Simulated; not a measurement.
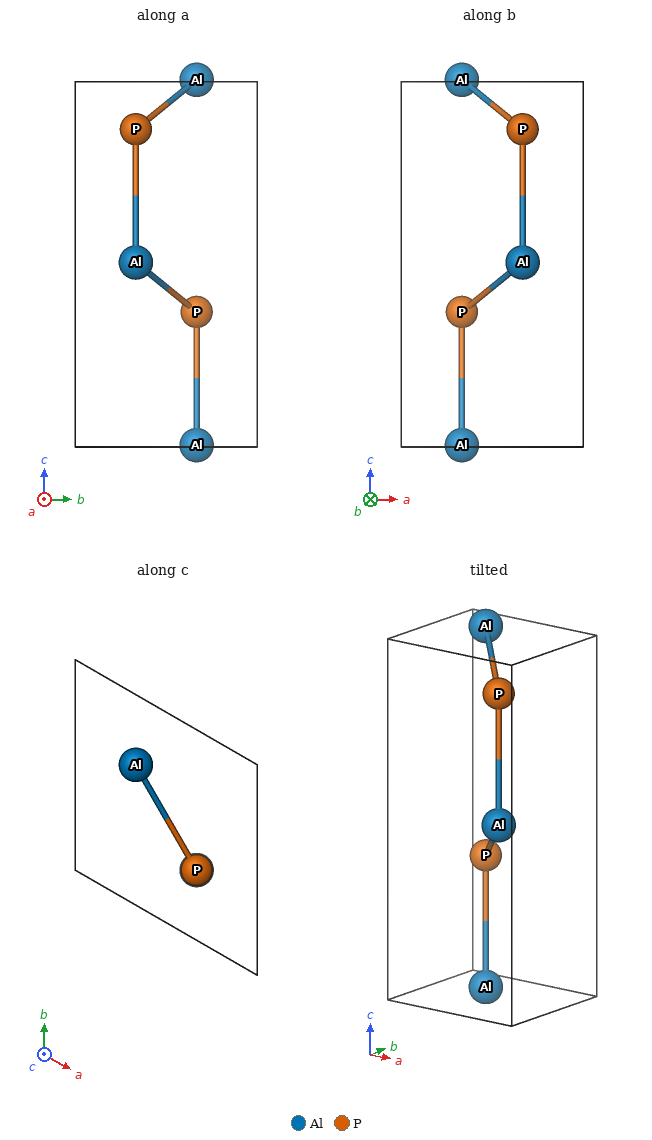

The crystal in a ball-and-stick representation, seen along the a axis, along the b axis, along the c axis and slightly off an axis. The conventional unit cell is outlined; an atom on or near a face, edge or corner is repeated at each equivalent position.

Lattice parameters: a = 3.6593 Å, b = 3.6593 Å, c = 6.3521 Å, α = 90.000°, β = 90.000°, γ = 120.000°.

> Convert the drawing into a CIF in P1 with every atom of the cell, with free fractional coordinates to two decimals.

```cif
data_structure
_symmetry_space_group_name_H-M 'P 1'
_symmetry_Int_Tables_number 1
_cell_length_a 3.6593
_cell_length_b 3.6593
_cell_length_c 6.3521
_cell_angle_alpha 90.000
_cell_angle_beta 90.000
_cell_angle_gamma 120.000
_cell_volume 73.66
loop_
_atom_site_label
_atom_site_type_symbol
_atom_site_fract_x
_atom_site_fract_y
_atom_site_fract_z
_atom_site_occupancy
Al1 Al 0.3333 0.6667 0.01 1
Al2 Al 0.6667 0.3333 0.51 1
P1 P 0.3333 0.6667 0.37 1
P2 P 0.6667 0.3333 0.87 1
```

Origin of the cell: a structure type filled with these elements by a generator (whether the compound takes this form wasn't checked). The cell was then strained or its atoms displaced on purpose. A calculation with the program used it as input.

At this level of theory the cell isn't at rest (compressed, at 12 GPa), so its distances can differ from those at equilibrium, the more so the softer the solid.

The HSE06 single point behind this (4 atoms in its input) needed 39 s (wall time) on 4 threads (processor not recorded). The program was a development build.
